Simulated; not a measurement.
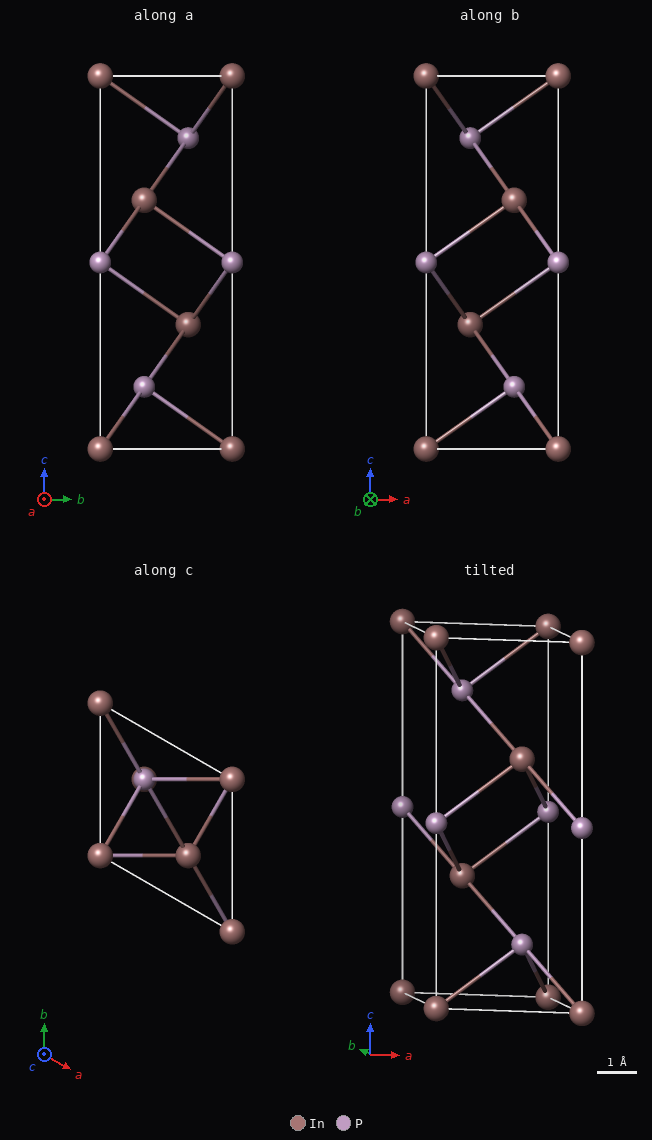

The image is a ball-and-stick drawing of a crystal, viewed along the a axis, along the b axis, along the c axis and slightly off an axis. Lines trace the edges of the unit cell.

Lattice parameters: a = 3.918 Å, b = 3.918 Å, c = 9.588 Å, α = 90.00°, β = 90.00°, γ = 120.00°. Put a along x and b in the xy plane.

Record the structure as a POSCAR file.

Answer.
```
In P
1.0
     3.918    0.000    0.000
    -1.959    3.393    0.000
     0.000    0.000    9.588
In P
3 3
Direct
  0.0000 0.0000 0.0000
  0.3333 0.6667 0.3333
  0.6667 0.3333 0.6667
  0.6667 0.3333 0.1667
  0.0000 0.0000 0.5000
  0.3333 0.6667 0.8333
```

Source of the structure: a structure type filled with these elements by a generator (whether the compound takes this form wasn't checked). Atoms and cell were optimised with DFT PBE, scalar-relativistic, plane waves, PAW.

Run time: a run of the PBE cell relaxation behind this (6 atoms in its input) took 95 s (wall time) on one thread of Intel Xeon at 2.5 GHz (Skylake/Cascade Lake), with a peak memory of 0.55 GiB. The host was shared, so the time is rough. The program was a development build.
